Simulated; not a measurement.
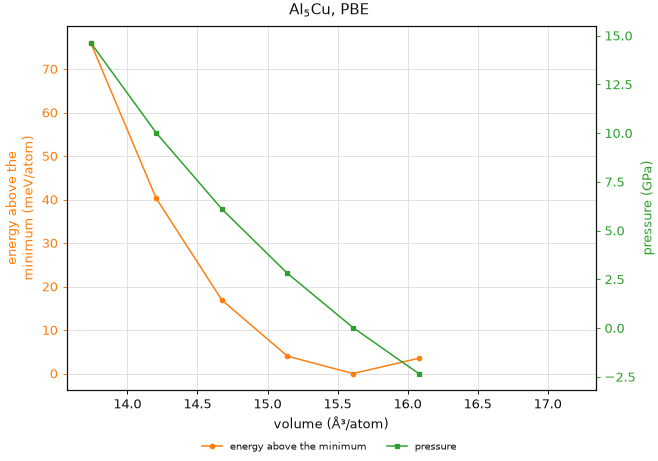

The picture above shows the energy above the minimum and pressure against volume for Al₅Cu, space group P-3m1 (No. 164) (cell built by us, not taken from a database).

Structure:
```yaml
crystal:
  lattice:
    - [2.84460, 0.00000, 0.00000]
    - [-1.42230, 2.46349, 0.00000]
    - [0.00000, 0.00000, 13.36569]
  atoms:
    - { symbol: Al, position: [0.00000, 0.00000, 0.00000] }
    - { symbol: Al, position: [0.33333, 0.66667, 0.82515] }
    - { symbol: Al, position: [0.66667, 0.33333, 0.65079] }
    - { symbol: Al, position: [0.33333, 0.66667, 0.34921] }
    - { symbol: Al, position: [0.66667, 0.33333, 0.17485] }
    - { symbol: Cu, position: [0.00000, 0.00000, 0.50000] }
```

Method: third-order Birch-Murnaghan fit to density functional energies at scaled volumes of the given relaxed cell, shape and atoms relaxed at each volume (as far as symmetry leaves them free); energies count from the fitted minimum; plane waves with PAW datasets, Γ-centred k mesh. Level: PBE, no spin polarisation.

- wave cutoff: 420 eV
- k mesh: 18×18×4
- occupations: Gaussian
- smearing width: 0.1 eV

The points at volume 16.547 Å³/atom and 17.171 Å³/atom are left out of the plot. What values does the calculation give there?

| volume (Å³/atom) | energy above the minimum (meV/atom) | pressure (GPa) |
| --- | --- | --- |
| 16.547 | 13.2 | −4.31 |
| 17.171 | 34.4 | −6.46 |

Wall times with 6 atoms in the input, where recorded: PBE cell relaxation, 9.5 s; PBE fixed-volume relaxation (7 runs), 14 to 21 s each. They ran on 4 threads of Arm Neoverse V2. Launch command: `dft run input.yaml --threads 4 --pin off --max-ram 8192MiB --backend cpu --events-out ev --progress --plain --runs-dir out`. This isn't a like-for-like benchmark. The hosts were shared, so the times are rough. The program was a development build.
